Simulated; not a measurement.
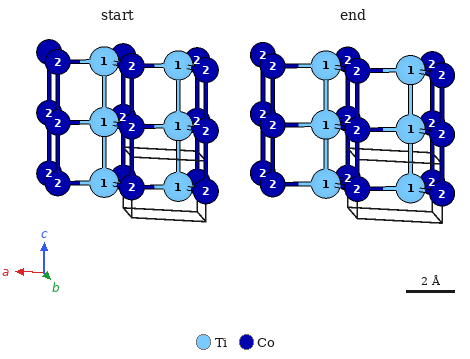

The structure of a crystal of TiCo (a generated structure, set up in P-6m2) (coarse preliminary run) before (left) and after (right) a relaxation, at one scale.

A ball-and-stick model of the cell of the calculation, repeated 2 × 1 × 3 with one cell outlined, seen from a free direction.

Level of theory: DFT PBE, scalar-relativistic, plane waves, PAW. Set-up: plane-wave cutoff 420 eV; k-point mesh 6 × 6 × 6; occupations gaussian; smearing width 0.1 eV; collinear spin; cell and atoms relaxed; force threshold 0.04 eV/Å; at most 70 steps.

Q: Describe what moved and what it gained.

A: The energy falls by 677 meV per atom in 6 accepted moves (8 points after the start). All forces vanish by symmetry, so only the cell relaxes. The pressure goes from 47.16 to 0.15 GPa. The SCF was repeated twice at an unchanged geometry on a basis and grid sized afresh for the cell, which shifted the energy by 30.3 meV per atom at most. No atom moves by more than 0.005 Å relative to the cell. The volume changes by +27.4 %, with a = b 3.420 → 3.910 Å (+14.4 %), c 2.578 → 2.511 Å (−2.6 %). Some distances before and after: Ti1–Co2 1.974 → 2.258 Å, Co2–Co2 2.578 → 2.511 Å, Ti1–Ti1 2.578 → 2.511 Å. The space group stays P-6m2 (No. 187). The program noted that the starting moments weren't kept. Cost: 50 s on 1 thread of Arm Neoverse V2, with other jobs on the host, peak memory 0.33 GiB.

Limits of the set-up: the k-point mesh may be coarse for a cell with partly filled bands.
